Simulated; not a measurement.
Structure (in its standard cell), the input geometry of an electronic-structure calculation (not necessarily at equilibrium); the starting structure was generated, so it need not be a known form of this composition:

```cif
data_structure
_symmetry_space_group_name_H-M 'Fm-3m'
_symmetry_Int_Tables_number 225
_cell_length_a 4.3765
_cell_length_b 4.3765
_cell_length_c 4.3765
_cell_angle_alpha 90.000
_cell_angle_beta 90.000
_cell_angle_gamma 90.000
_cell_volume 83.83
loop_
_atom_site_label
_atom_site_type_symbol
_atom_site_symmetry_multiplicity
_atom_site_Wyckoff_symbol
_atom_site_fract_x
_atom_site_fract_y
_atom_site_fract_z
_atom_site_occupancy
Li1 Li 4 a 0.00000 0.00000 0.00000 1
```

> What does the kinematic electron diffraction pattern along [110] look like at 80 kV (B = 0.3 Å²)?

The spots form a centred rectangular net with both shortest vectors at d = 2.53 Å, 70.5° apart. They are -1 1 -1 and -1 1 1. The pattern has symmetry 2mm. The lattice centring (F) removes all reflections that break h + k = 2n, h + l = 2n.

Strongest reflections with d > 0.80 Å, one of each family (|F|² from tabulated Gaussian fits of the electron scattering factors, times a small damping for the curvature of the Ewald sphere):

| hkl | d (Å) | I (strongest = 100) |
| --- | --- | --- |
| 1 -1 1 | 2.527 | 100 |
| 0 0 2 | 2.188 | 62 |
| 2 -2 0 | 1.547 | 20 |
| 1 -1 3 | 1.320 | 12 |
| 2 -2 2 | 1.263 | 11 |
| 0 0 4 | 1.094 | 7 |

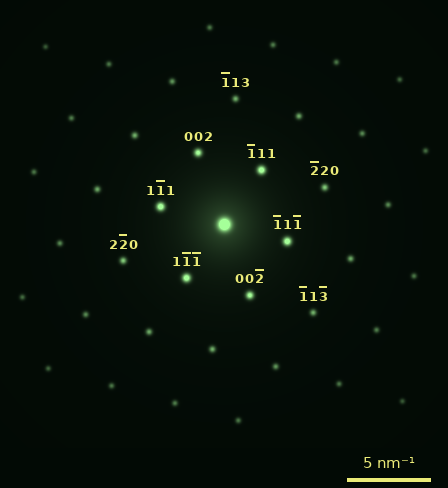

Calculated pattern, seen from the source side with [110] pointing towards the source.

Cost: the r2SCAN single point behind this took 28 s (wall time) on 2 threads (processor not recorded). The program was a development build.
